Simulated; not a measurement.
# Ta: 5 runs along one coordinate

System: Ta (4 atoms in the cell).
Method: DFT, revPBE, plane waves (420 eV) with PAW, scalar-relativistic, no spin polarisation.

The 5 runs differ only in the geometry, by an even scaling of the cell at fixed fractional positions.

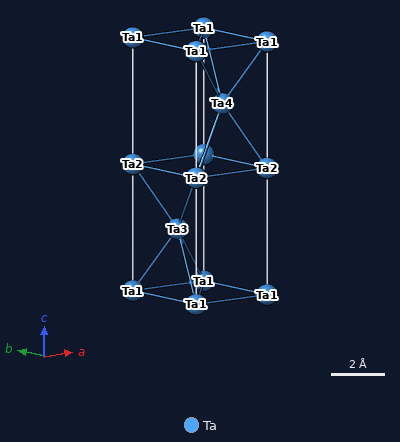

Figure 1. The structure of run 3 (ball-and-stick view of the cell of the calculation, seen at an oblique angle; atoms are numbered from 1 in the order of the input).

## Input of run 3
```yaml
crystal:
  lattice:
    - [2.9928989937, 0.0, 0.0]
    - [-1.4964494969, 2.5919265595, 0.0]
    - [0.0, 0.0, 10.2071661719]
  atoms:
    - { symbol: Ta, position: [1.0, 1.0, 1.0] }
    - { symbol: Ta, position: [1.0, 1.0, 0.5] }
    - { symbol: Ta, position: [0.3333333333, 0.6666666667, 0.25] }
    - { symbol: Ta, position: [0.6666666667, 0.3333333333, 0.75] }
hamiltonian:
  xc: revpbe
  pseudopotentials:
    kind: paw
    paw:
      Ta: "pseudopotentials/Ta.paw"
basis:
  ecutwfc: 420
  fft_grid_basis: typed
kpoints:
  mp_grid: { grid: [14, 14, 4], shift: [0, 0, 0] }
magnetization:
  spin_polarized: false
scf:
  occupations: { method: fermi_dirac, width: 0.1 }
  lower_state_search: "off"
output:
  stress: true
```

Run 2 differs from it as follows:
```diff
-    - [2.9928989937, 0.0, 0.0]
-    - [-1.4964494969, 2.5919265595, 0.0]
-    - [0.0, 0.0, 10.2071661719]
+    - [2.9141016143, 0.0, 0.0]
+    - [-1.4570508072, 2.5236860272, 0.0]
+    - [0.0, 0.0, 9.9384307594]
```

## Results, with one run withheld

| run | volume per atom (Å³) | free energy per atom, from the lowest run given (meV) | pressure (GPa) |
| --- | --- | --- | --- |
| 1 | 17.511 | 64.01 | 18.03 |
| 2 | 18.272 | ? | ? |
| 3 | 19.795 | 0.00 | −6.72 |
| 4 | 20.557 | 45.60 | −12.29 |
| 5 | 21.318 | 115.29 | −16.89 |

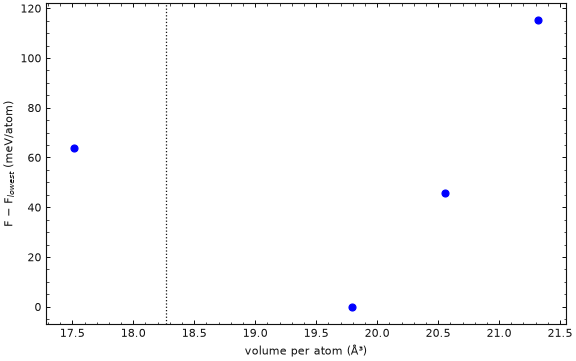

Figure 2. Free energy per atom of the runs given; the dotted line marks run 2.

What should run 2 give?

A quadratic polynomial in V^(−2/3) (the Birch–Murnaghan form), fitted to the 4 runs given, misses them by at most 0.12 meV per atom. With x = V^(−2/3) − 0.13707 Å⁻², it reads F = −3.6562 − 8140.3 x + 1.2623e+06 x² (meV per atom). At run 2 it gives 1.97 meV per atom, and the run itself gives 2.48. The slope of the fit gives a pressure −dF/dV of 8.20 GPa there, and the run prints 8.18 GPa. The fit has its minimum at 19.030 Å³ per atom, where V d²F/dV² gives 186 GPa. Cell shape and fractional positions are held, so this is the stiffness under even scaling; the relaxed bulk modulus wasn't computed.

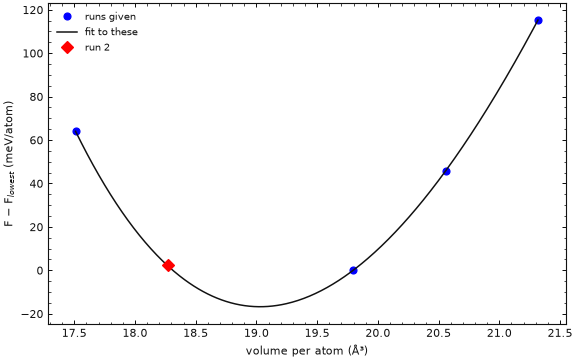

Figure 3. The fit and the withheld run.

## Output, shortened to warnings, some set-up lines, iterations and results (run 2)
```
Basis set: ecut = 420 eV, 1413 PW (Γ)
Symmetry: 24 space group operations
k-points: 72 of 784
Initial density: superposition of atomic densities (neutral atoms: chi_scale 0, normalization atom), corrected by the library's trained network
[...]
SCF iter   1: F=—  HF=-39763.767147 eV  |F-HF|=—  |Δ(HF+E_count)|=         —  Δρ=5.50e-3  dr2=4.78e-2  ethr=1.77e-3  ⟨swp⟩=4.2  Hψ=9040  notcnv=0
SCF iter   2: F=—  HF=-39763.763927 eV  |F-HF|=—  |Δ(HF+E_count)|=   3.22e-3  Δρ=3.07e-3  dr2=1.17e-2  ethr=9.20e-5  ⟨swp⟩=1.0  Hψ=2880  notcnv=0
SCF iter   3: F=—  HF=-39763.763226 eV  |F-HF|=—  |Δ(HF+E_count)|=   7.01e-4  Δρ=4.75e-4  dr2=1.24e-4  ethr=2.25e-5  ⟨swp⟩=1.5  Hψ=2377  notcnv=0
SCF iter   4: F=—  HF=-39763.763209 eV  |F-HF|=—  |Δ(HF+E_count)|=   1.73e-5  Δρ=6.95e-5  dr2=3.19e-6  ethr=2.39e-7  ⟨swp⟩=2.0  Hψ=2990  notcnv=0
SCF iter   5: F=—  HF=-39763.763208 eV  |F-HF|=—  |Δ(HF+E_count)|=   4.99e-7  Δρ=1.54e-5  dr2=1.04e-7  ethr=6.14e-9  ⟨swp⟩=2.3  Hψ=3130  notcnv=0
SCF iter   6: F=-39763.763208 eV  HF=-39763.763208 eV  |F-HF|=1.08e-9  |Δ(HF+E_count)|=   1.83e-8  Δρ=2.81e-6  dr2=4.98e-9  ethr=1.92e-10  ⟨swp⟩=4.0  Hψ=7065  notcnv=0
SCF 1 converged in 6 iterations: F = -39763.763208 eV  dr2 = 4.98e-9
SCF converged after 6 iterations
Free energy (F): -39763.763208 eV
Harris-Foulkes:  -39763.763208 eV  (|F-HF|=1.08e-9)
Internal energy: -39763.616934 eV  (E = F + TS)
E sigma→0 (E₀):  -39763.690071 eV
Entropy (-TS):   -0.146274 eV (-36.569 meV/atom)
Fermi energy:    18.822695 eV
--- Per-component energies (eV) ---
  E_band       = -425.295661
  E_kinetic    = 1464.564639
  E_local      = -2224.054046  (includes V_loc(G=0)·N_el)
  E_nonlocal   = 55.901860
  E_hartree    = 771.502540
  E_xc         = -874.808675
  E_vxc        = -815.888393  (∫ρ·V_xc dr)
  E_paw        = -33621.022273  (= ΣΔE_a)
  E_vpaw       = -448.823478  (= ΣTr[D̂ρ^β])
  E_aug_tail   = 0.000631  (compensation charges beyond the density's cutoff)
  E_ewald      = -5335.624526
  E_core_change = -0.077085  (= ΣΔE_core)
  E_smearing   = -0.146274  (= −TS)
  E_closure    = 0.000000  (closes the sum)
  Σ components = -39763.763208   (vs F -39763.763208, Δ=0.00e0)
--- Stress (GPa, compression-positive) ---
        8.192223      -0.000000       0.000000
       -0.000000       8.192223       0.000000
        0.000000       0.000000       8.153667
  P = ⅓ Tr σ = 8.1794 GPa (81.794 kbar)
```

Notes: Spin–orbit coupling is left out, which matters for Ta.

Timing: 5 timed runs behind this (revPBE equation of state; inputs of 4 atoms) needed 3.7 to 4.5 s of wall time each (median 4.1 s), on 2 threads (processor not recorded). The program was a development build.
